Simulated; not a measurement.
Run report: Be32Se32, single-point calculation (part 2 of 2)

The same run, continued: Be32Se32 (F-43m, 64 atoms in the cell); DFT, HSE06, PAW, plane waves; cutoff 420 eV, 1×1×1 k-mesh, Fermi–Dirac smearing of 0.01 eV. The structure was built on a prototype by a generator.

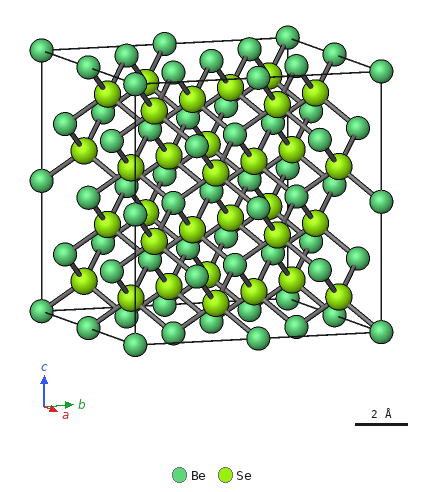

Figure 1. The structure (ball-and-stick view of the cell of the calculation, seen slightly off an axis).

```
hybrid outer 2: dexx = +7.035e-6 eV, tail = 4.43e-7 eV, Δε = 2.21e-3 eV (about 9.32e-5 eV left of the loop's levels), ΔF = 1.17e-3 eV/Å (tail 6.28e-4)
NSCF: frozen V_eff on 1 k-points
hybrid SCF converged: 2 outer / 14 inner (+3 warm-up), last move |dexx| = 7.03e-6 eV, tail = 4.43e-7 eV
Stability not checked: this state was not tested for a lower state beside it, because the functional holds exact exchange (a hybrid, or Hartree-Fock), whose exchange loop this test does not read (fock_operator; see scf.lower_state_search)
Free energy (F): -178087.362387 eV
Harris-Foulkes:  -178087.362387 eV  (|F-HF|=3.24e-8)
Internal energy: -178087.362387 eV  (E = F + TS)
E sigma→0 (E₀):  -178087.362387 eV
Fermi energy:    8.429946 eV
--- Per-component energies (eV) ---
  E_band       = -13835.974547
  E_kinetic    = 4441.436850
  E_local      = -80425.241922  (includes V_loc(G=0)·N_el)
  E_nonlocal   = -18965.688615
  E_hartree    = 39774.171529
  E_xc         = -3209.769713
  E_vxc        = -3076.620631  (∫ρ·V_xc dr)
  E_exx        = -2278.312479  (= α·E_x^exact, valence–valence)
  E_paw        = -61534.545358  (= ΣΔE_a)
  E_vpaw       = 9198.430036  (= ΣTr[D̂ρ^β])
  E_aug_tail   = -0.017960  (compensation charges beyond the density's cutoff)
  E_ewald      = -55854.849267
  E_core_change = -34.545502  (= ΣΔE_core)
  E_smearing   = -0.000000  (= −TS)
  E_closure    = 0.000051  (closes the sum)
  Σ components = -178087.362387   (vs F -178087.362387, Δ=0.00e0)
--- Forces (eV/Å), atoms counted from 1 ---
  atom   1  Be    -0.02258071    -0.02257563    -0.02258074
  atom   2  Be    -0.02258433    -0.02258131    -0.02257508
  atom   3  Be    -0.02258503    -0.02257758    -0.02258248
  atom   4  Be    -0.02258016    -0.02257920    -0.02257741
  atom   5  Be    -0.02257325    -0.02258093    -0.02258185
  atom   6  Be    -0.02257942    -0.02257865    -0.02257701
  atom   7  Be    -0.02257953    -0.02257916    -0.02258131
  atom   8  Be    -0.02257265    -0.02257863    -0.02257615
  atom   9  Be    -0.02257480    -0.02256917    -0.02258164
  atom  10  Be    -0.02257216    -0.02257008    -0.02257603
  atom  11  Be    -0.02257165    -0.02259033    -0.02258201
  atom  12  Be    -0.02257401    -0.02258822    -0.02257642
  atom  13  Be    -0.02258438    -0.02256873    -0.02258105
  atom  14  Be    -0.02258476    -0.02256995    -0.02257666
  atom  15  Be    -0.02258376    -0.02258752    -0.02258097
  atom  16  Be    -0.02258506    -0.02258935    -0.02257710
  atom  17  Be    -0.02257410    -0.02257812    -0.02256503
  atom  18  Be    -0.02257345    -0.02258164    -0.02259071
  atom  19  Be    -0.02257347    -0.02257785    -0.02256879
  atom  20  Be    -0.02257553    -0.02258012    -0.02259253
  atom  21  Be    -0.02258436    -0.02258101    -0.02256828
  atom  22  Be    -0.02258350    -0.02257856    -0.02259283
  atom  23  Be    -0.02258296    -0.02258096    -0.02256551
  atom  24  Be    -0.02258525    -0.02257786    -0.02259040
  atom  25  Be    -0.02258124    -0.02256900    -0.02256806
  atom  26  Be    -0.02258322    -0.02256816    -0.02258997
  atom  27  Be    -0.02258272    -0.02258780    -0.02256559
  atom  28  Be    -0.02257981    -0.02258844    -0.02259106
  atom  29  Be    -0.02257572    -0.02256948    -0.02256694
  atom  30  Be    -0.02257524    -0.02256842    -0.02259143
  atom  31  Be    -0.02257674    -0.02258885    -0.02256882
  atom  32  Be    -0.02257498    -0.02258881    -0.02259085
  atom  33  Se     0.02250257     0.02257250     0.02258993
  atom  34  Se     0.02250895     0.02258275     0.02256688
  atom  35  Se     0.02248140     0.02258648     0.02257544
  atom  36  Se     0.02253389     0.02259577     0.02258342
  atom  37  Se     0.02266100     0.02258668     0.02258844
  atom  38  Se     0.02265092     0.02257914     0.02257941
  atom  39  Se     0.02267004     0.02257052     0.02259592
  atom  40  Se     0.02264825     0.02258209     0.02258974
  atom  41  Se     0.02253987     0.02255043     0.02259086
  atom  42  Se     0.02255066     0.02260132     0.02257123
  atom  43  Se     0.02253498     0.02260346     0.02258364
  atom  44  Se     0.02255288     0.02254312     0.02258678
  atom  45  Se     0.02260912     0.02256714     0.02258038
  atom  46  Se     0.02258557     0.02258525     0.02258067
  atom  47  Se     0.02263280     0.02258447     0.02257368
  atom  48  Se     0.02259455     0.02255959     0.02259225
  atom  49  Se     0.02254480     0.02259029     0.02260690
  atom  50  Se     0.02254297     0.02258114     0.02254791
  atom  51  Se     0.02255429     0.02257678     0.02265723
  atom  52  Se     0.02253864     0.02258321     0.02248575
  atom  53  Se     0.02261737     0.02258819     0.02260289
  atom  54  Se     0.02259719     0.02256507     0.02255032
  atom  55  Se     0.02260057     0.02258232     0.02262340
  atom  56  Se     0.02259937     0.02258139     0.02251820
  atom  57  Se     0.02250929     0.02255828     0.02261417
  atom  58  Se     0.02251820     0.02258001     0.02254034
  atom  59  Se     0.02250842     0.02258365     0.02262154
  atom  60  Se     0.02248869     0.02257435     0.02254997
  atom  61  Se     0.02264965     0.02257513     0.02262758
  atom  62  Se     0.02267892     0.02258523     0.02252138
  atom  63  Se     0.02265515     0.02256686     0.02262783
  atom  64  Se     0.02266132     0.02257875     0.02250390
  max |Σ_I F_I| component: 2.81e-5 eV/Å
--- Band table (eV) ---
  k-point 0: bands = ["-43.8389", "-43.8386", "-43.8386", "-43.8386", "-43.8385", "-43.8385", "-43.8385", "-43.8384", "-43.8383", "-43.8383", ... 142 levels left out ..., "-43.8264", "-43.8264", "-43.8262", "-43.8262", "-43.8262", "-43.8261", "-43.8261", "-43.8261", "-8.4641", "-8.0308", "-8.0308", "-8.0307", "-7.6638", "-7.6638", "-7.6638", "-7.3977", "-7.3030", "-7.3030", "-7.3030", "-7.0872", "-7.0872", "-7.0872", "-7.0872", "-7.0872", "-7.0872", "-7.0360", "-7.0360", "-7.0360", "-6.8012",
      "-6.8012", "-6.8012", "-6.6622", "-6.6622", "-6.6622", "-6.6287", "-6.6287", "-6.6287", "-6.6287", "-6.6287", "-6.6287", "0.4623", "0.4623", "0.4623", "0.9371", "1.0012", "1.0012", "1.0012", "1.1420", "1.1420", "1.1420", "1.3053", "1.3053", "1.3053", "1.3053", "1.3053", "1.3053", "1.3088", "1.3088", "1.3088", "1.3088", "1.3088", "1.3088", "2.0701", "2.0701", "2.0701", "2.1482", "2.1482", "2.1482", "2.5097",
      "2.5097", "2.5097", "2.5097", "2.5097", "2.5097", "2.7556", "2.7556", "2.7556", "3.1582", "3.1582", "3.1582", "3.5024", "3.5024", "3.5024", "3.5178", "3.5178", "3.5178", "3.5178", "3.5178", "3.5178", "3.6794", "3.6794", "3.6794", "3.6794", "3.6794", "3.6794", "3.7888", "3.7888", "3.7888", "4.0997", "4.0997", "4.0997", "4.3460", "4.3460", "4.3460", "4.5506", "4.5506", "4.5506", "4.5561", "4.5561",
      "4.5561", "4.6666", "4.6666", "4.6666", "4.7504", "4.7504", "4.7504", "4.7504", "4.7504", "4.7504", "4.9984", "4.9984", "4.9984", "5.1376", "5.3323", "5.3323", "5.3323", "5.4629", "5.4629", "5.5477", "5.5477", "5.5477", "5.7914", "5.7914", "5.7914", "6.2823", "6.2823", "10.5816", "10.5816", "10.5816", "11.2703", "11.2703", "11.2703", "11.9591", "11.9642", "11.9642", "11.9642", "12.1005", "12.1005", "12.1005",
      "12.1949", "12.2339", "12.2339", "12.2339", "12.2339", "12.2339", "12.2339", "12.3531", "12.3531", "12.3531", "12.4012", "12.4012", "12.4012", "12.7477", "12.7477", "12.7477", "12.8445", "12.8445", "12.8445", "12.8445", "12.8445", "12.8445", "12.9746", "12.9746", "13.2190", "13.2190", "13.2190", "13.5854", "13.5854", "13.5854", "13.6441", "13.6441", "13.6442", "13.6442", "13.6442", "13.6673", "13.6673", "13.6673", "13.6673", "13.6673",
      "13.6673", "13.7600", "13.7600", "13.7600", "13.8467", "13.9547", "13.9547", "13.9547", "14.3627", "14.3627", "14.3627"]
--- Löwdin populations: 64 sites ---
  site symbol       q [e]
     0     Be      0.6049
     1     Be      0.6049
     2     Be      0.6049
     3     Be      0.6049
     4     Be      0.6049
     5     Be      0.6049
     6     Be      0.6049
     7     Be      0.6049
     8     Be      0.6049
     9     Be      0.6049
    10     Be      0.6049
    11     Be      0.6049
    12     Be      0.6049
    13     Be      0.6049
    14     Be      0.6049
    15     Be      0.6049
    16     Be      0.6049
    17     Be      0.6049
    18     Be      0.6049
    19     Be      0.6049
    20     Be      0.6049
    21     Be      0.6049
    22     Be      0.6049
    23     Be      0.6049
    24     Be      0.6049
    25     Be      0.6049
    26     Be      0.6049
    27     Be      0.6049
    28     Be      0.6049
    29     Be      0.6049
    30     Be      0.6049
    31     Be      0.6049
    32     Se     17.0765
    33     Se     17.0765
    34     Se     17.0765
    35     Se     17.0765
    36     Se     17.0765
    37     Se     17.0765
    38     Se     17.0765
    39     Se     17.0765
    40     Se     17.0765
    41     Se     17.0765
    42     Se     17.0765
    43     Se     17.0765
    44     Se     17.0765
    45     Se     17.0765
    46     Se     17.0765
    47     Se     17.0765
    48     Se     17.0765
    49     Se     17.0765
    50     Se     17.0765
    51     Se     17.0765
    52     Se     17.0765
    53     Se     17.0765
    54     Se     17.0765
    55     Se     17.0765
    56     Se     17.0765
    57     Se     17.0765
    58     Se     17.0765
    59     Se     17.0765
    60     Se     17.0765
    61     Se     17.0765
    62     Se     17.0765
    63     Se     17.0765
  spilling = 0.017702 (of n_electrons = 576.000000)
```

Results in brief

- outcome: converged
- space group (tolerance 0.01 Å): F-43m (216)
- electrons treated: 576
- free energy: −178087.3624 eV
- Fermi energy: 8.430 eV
- largest force (length of the vector): 0.039 eV/Å
- wall time: 6.2 min (CPU time 41 min)
- peak memory: 6.3 GiB

Notes

The k-point mesh may be coarse for a cell of this size, so the results may not be converged.
